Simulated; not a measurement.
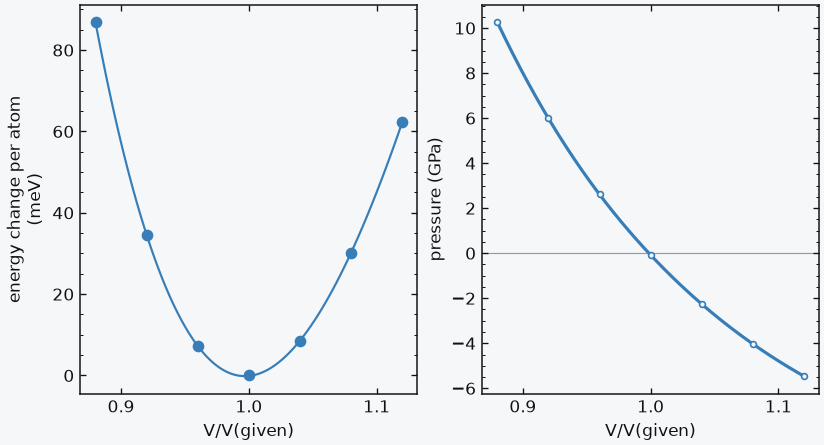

The figure shows the energy change per atom and pressure against V/V(given) for Sb, space group Im-3m (No. 229).

Cell as given: a = 3.272 Å, b = 3.272 Å, c = 3.272 Å, α = 109.47°, β = 109.47°, γ = 109.47°; 1 atom.

Calculation: plane-wave DFT, scalar-relativistic PAW made under PBE with cores redone for the functional, no dispersion; the given relaxed cell is scaled uniformly, energy at zero smearing counts from the unscaled cell, pressure at the given Fermi-Dirac smearing is positive in compression. Level: r2SCAN, no spin polarisation.

wave cutoff 500 eV; smearing width 0.1 eV; k mesh 13×13×13.

V(given) is 26.96 Å³/atom.

Question: What equilibrium volume and bulk modulus follow from the curve?

Answer: A third-order Birch–Murnaghan fit gives V0 = 26.88 Å³/atom, B0 = 60.2 GPa and B′ = 4.4.

Question: How does the pressure vary with V/V(given)?

Answer: It falls from 10.26 GPa at V/V(given) 0.88 to −5.46 GPa at 1.12, and changes sign near 1.00.

Timing: 6 timed runs behind this (r2SCAN equation of state) took 5.1 to 8.4 s of wall time each (median 5.9 s), on one thread of Intel Xeon Platinum 8259CL (Skylake/Cascade Lake). The hosts were shared, so the times are rough. The program was a development build.
